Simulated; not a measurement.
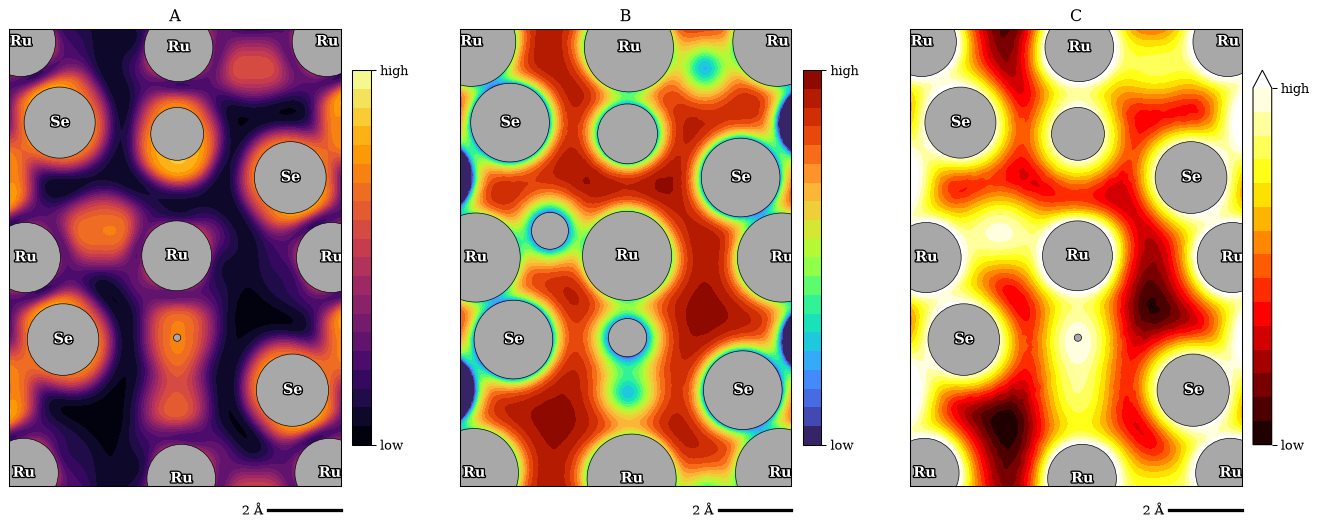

Ru$_{8}$Se$_{13}$: 3 fields on the (101) plane of the conventional cell, with unlabelled colour scales. Grey discs cover the atomic cores.

Space group P1; a generated structure, not necessarily the stable one; computed without spin polarisation.

Method: DFT PBE, scalar-relativistic, plane waves, PAW.

Q: Match the panels to the quantities (electron localisation function, electrostatic potential energy of an electron and valence pseudo-density).

A: Panel A: electron localisation function. Panel B: electrostatic potential energy of an electron (low next to the atoms, rising into the space between them). Panel C: valence pseudo-density. From the grid: Ru–Se (2.47 Å): ρ at the midpoint is about 0.54 e/Å³; the ELF is about 0.40 at the midpoint.

Run time: the PBE single point behind this (21 atoms in its input) took 2.9 min on 4 threads of Intel Xeon Platinum 8375C (Ice Lake), with a peak memory of 4.4 GiB. The host was shared, so the time is rough. The program was a development build.
